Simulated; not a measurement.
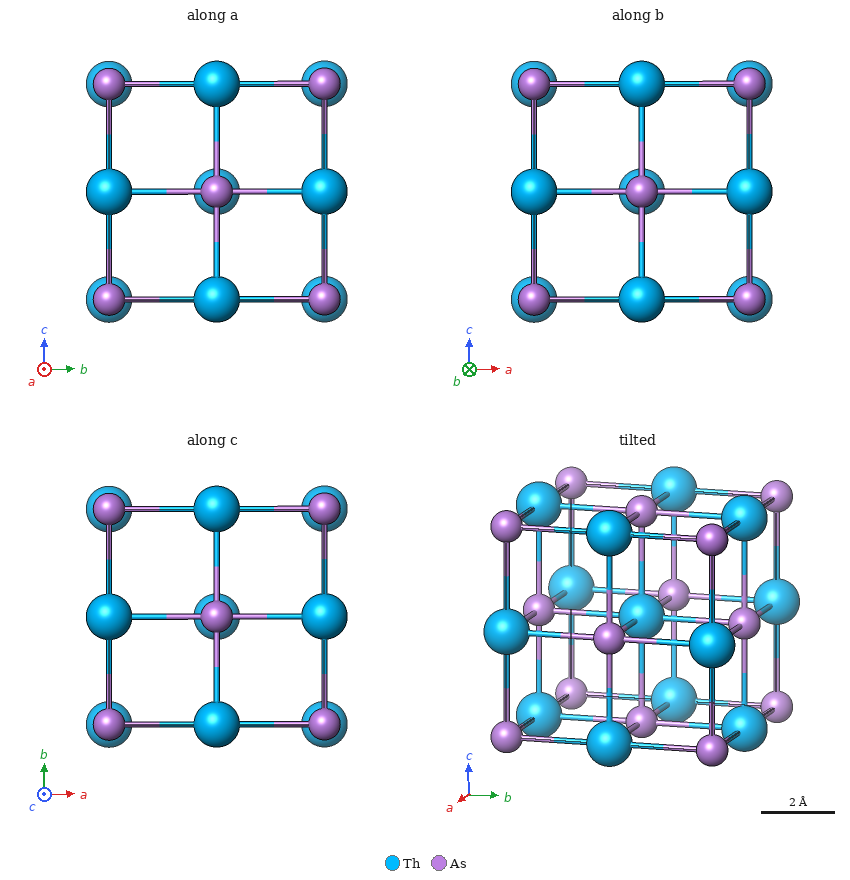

The figure gives a ball-and-stick picture of the atoms, viewed along the a axis, along the b axis, along the c axis and slightly off an axis. The drawn cell (a repeat of the simulation cell) is outlined; an atom on or near a face, edge or corner is repeated at each equivalent position.

Lattice parameters: a = 5.945 Å, b = 5.945 Å, c = 5.945 Å, α = 89.91°, β = 89.91°, γ = 89.91°. Put a along x and b in the xy plane.

Put the structure into a POSCAR file.

```
Th As
1.0
     5.945    0.000    0.000
     0.009    5.945    0.000
     0.009    0.009    5.945
Th As
4 4
Direct
  0.0000 0.0000 0.5000
  0.5000 0.0000 0.0000
  0.0000 0.5000 0.0000
  0.5000 0.5000 0.5000
  0.0000 0.0000 0.0000
  0.5000 0.0000 0.5000
  0.0000 0.5000 0.5000
  0.5000 0.5000 0.0000
```

The structure was taken from a structure type filled with these elements by a generator (whether the compound takes this form wasn't checked). It was relaxed at fixed volume with DFT PBEsol, scalar-relativistic, plane waves, PAW.

Cost: the PBEsol fixed-volume relaxation behind this (2 atoms in its input) took 4.5 s (wall time) on 4 threads (processor not recorded). Command: `dft run input.yaml --threads 4 --pin off --max-ram 4096MiB --backend cpu --events-out ev --progress --plain --runs-dir out`. The program was a development build.
